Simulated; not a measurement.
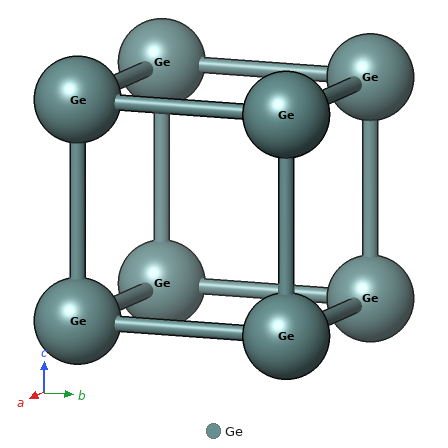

System: Ge, space group Pm-3m (No. 221). The picture shows the conventional cell.

Structure:
```cif
data_structure
_symmetry_space_group_name_H-M 'P 1'
_symmetry_Int_Tables_number 1
_cell_length_a 2.7138
_cell_length_b 2.7138
_cell_length_c 2.7138
_cell_angle_alpha 90.000
_cell_angle_beta 90.000
_cell_angle_gamma 90.000
_cell_volume 19.99
loop_
_atom_site_label
_atom_site_type_symbol
_atom_site_fract_x
_atom_site_fract_y
_atom_site_fract_z
_atom_site_occupancy
Ge1 Ge 0.00000 0.00000 0.00000 1
```

How it was computed, with an electronic-structure code: plane-wave DFT, scalar-relativistic PAW made under PBE with cores redone for the functional, no dispersion; the given relaxed cell is scaled uniformly, energy at zero smearing counts from the unscaled cell, pressure at the given Fermi-Dirac smearing is positive in compression. Level: PBE, no spin polarisation.

- wave cutoff: 420 eV
- smearing width: 0.1 eV
- k mesh: 13×13×13

V(given) is 19.99 Å³/atom.

What does the calculation give for the energy change per atom and pressure against V/V(given)? The V/V(given) takes the values 0.88, 0.92, 0.96, 1.00, 1.04, 1.08, 1.12.

A third-order Birch–Murnaghan fit gives V0 = 19.94 Å³/atom, B0 = 67.9 GPa and B′ = 4.7. The energy change per atom is 74.46 meV at V/V(given) 0.88 and 51.06 meV at 1.12; the lowest computed point is at V/V(given) 1.00 (0.00 meV), and no other minimum shows. The pressure falls from 11.48 GPa at V/V(given) 0.88 to −5.96 GPa at 1.12, and changes sign near 1.00.

```tsv
V/V(given)	energy change per atom (meV)	pressure (GPa)
0.88	74.46	11.48
0.92	29.80	6.69
0.96	6.44	2.90
1.00	0.00	-0.12
1.04	7.01	-2.52
1.08	24.75	-4.43
1.12	51.06	-5.96
```

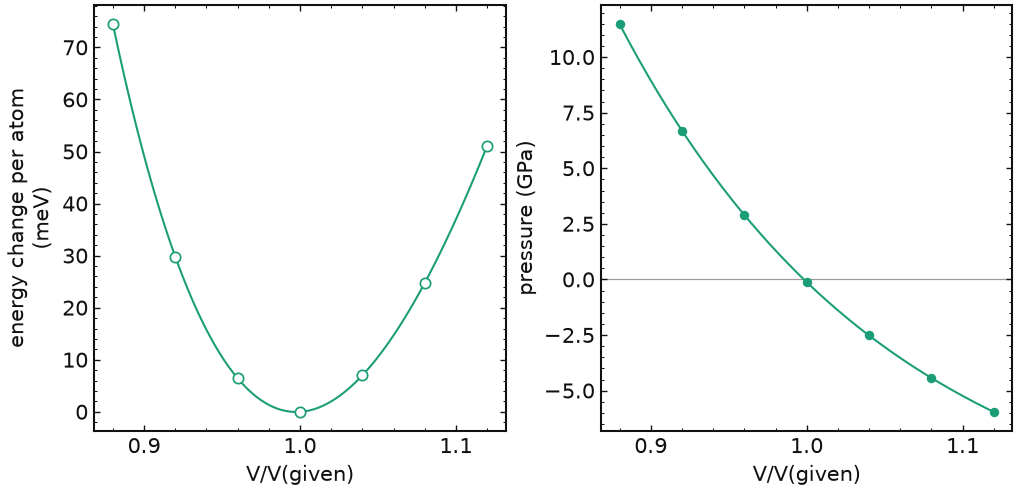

Run times: 7 timed runs behind this (PBE equation of state) took 1.9 to 3.2 s of wall time each (median 2.7 s), on one thread of Intel Xeon Platinum 8259CL (Skylake/Cascade Lake). Launch command: `dft run input.yaml --threads 1 --pin off --max-ram 3584MiB --backend cpu --events-out ev --progress --plain --runs-dir out`. The hosts were shared, so the times are rough. The program was a development build.
